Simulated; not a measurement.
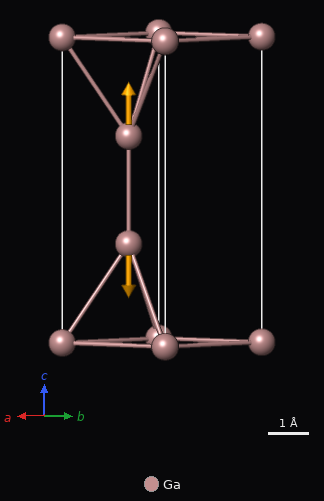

One vibrational mode of solid Ga (a generated structure) at the zone centre. The orange arrows give the relative displacements of the atoms. A ball-and-stick model of the cell of the calculation, seen from a free direction.

Level of theory: DFT PBE, scalar-relativistic, plane waves, PAW. Set-up: plane-wave cutoff 420 eV; k-point mesh 18 × 18 × 6; occupations fermi dirac; smearing width 0.15 eV; no spin polarisation.

The frequencies depend somewhat on the k-mesh and the smearing.

Q: Describe the mode and give its frequency.

A: This is the A₁′ mode at 3.82 THz, the highest optical level, Raman-active by symmetry. The Ga (1a) atoms stay at rest; all motion is along c; atoms of one kind move against one another, with no net shift of their sublattice.

Timing: the PBE phonon run behind this took 24 min (wall time) on one thread of Intel Xeon Platinum 8559C (Emerald Rapids), with a peak memory of 2.5 GiB. The host was shared, so the time is rough. The program was a development build.
